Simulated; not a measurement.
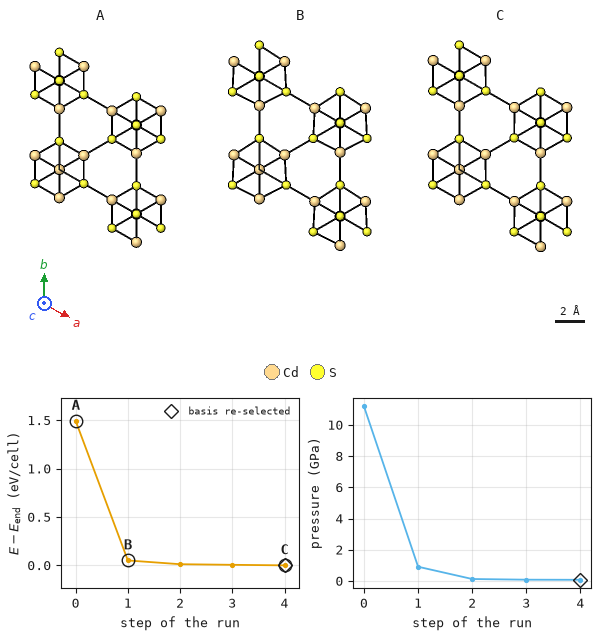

Frames of a relaxation of a crystal of CdS (a generated structure, set up in I-43m) (coarse preliminary run), marked on the history of the run. The picture is a ball-and-stick view of the cell of the calculation, seen along the c axis.

Computed with DFT PBE, scalar-relativistic, plane waves, PAW.

Input file:
```yaml
crystal:
  lattice:
    - [-3.82852641, 3.82852641, 3.82852641]
    - [3.82852641, -3.82852641, 3.82852641]
    - [3.82852641, 3.82852641, -3.82852641]
  atoms:
    - { symbol: Cd, position: [0.31719804, 0.31719804, 0.31719804] }
    - { symbol: Cd, position: [0.0, 0.0, 0.68280196] }
    - { symbol: Cd, position: [0.0, 0.68280196, 0.0] }
    - { symbol: Cd, position: [0.68280196, 0.0, 0.0] }
    - { symbol: S, position: [0.68280196, 0.68280196, 0.68280196] }
    - { symbol: S, position: [0.0, 0.0, 0.31719804] }
    - { symbol: S, position: [0.0, 0.31719804, 0.0] }
    - { symbol: S, position: [0.31719804, 0.0, 0.0] }
basis:
  ecutwfc: 420
kpoints:
  mp_grid: { grid: [4, 4, 4] }
hamiltonian:
  xc: pbe
scf:
  occupations: { method: gaussian, width: 0.1 }
  lower_state_search: "off"
output:
  forces: true
  stress: true
  eigenvalues: true
relax:
  adjacent_minimum: "off"
  f_tol: 0.04
  max_steps: 70
  cell: { stress_tol: 0.4 }
```

Command:
```bash
dft run input.yaml --threads 1 --pin off --max-ram 2560MiB --backend cpu --events-out ev --progress --plain --runs-dir out
```

Question: What happens along the run?

Answer: The largest moves relative to the cell, 0.061 Å, are those of S5, S6, S7 and S8. S6 goes along +c. Largest moves by element: S 0.061 Å, Cd 0.031 Å. The volume changes by +17.5 %, with a = b = c 6.631 → 6.998 Å (+5.5 %). Among the contacts that change: Cd1–S6 2.429 → 2.616 Å, Cd1–S5 2.424 → 2.467 Å. The space group stays I-43m (No. 217). After 3 accepted moves (4 points after the start) the energy has fallen by 1.494 eV per cell of the calculation. The largest force component goes from 1.3 to 0.011 eV/Å. The pressure goes from 11.19 to 0.08 GPa. The SCF was repeated once at an unchanged geometry on a basis and grid sized afresh for the cell, which shifted the energy by 5.5 meV per cell of the calculation at most. Energy changes below include the shifts from bases selected anew. From step 0 to 1: S atoms move most (0.11 Å), volume +15.2 %, energy −1.444 eV per cell of the calculation. From step 1 to 4: Cd atoms move most (0.05 Å), volume +2.0 %, energy −50.7 meV per cell of the calculation.

Timing: the PBE cell relaxation behind this (8 atoms in its input) needed 49 s on one thread of Arm Neoverse V1, with a peak memory of 0.47 GiB. The host was shared with other jobs. The program was a development build.
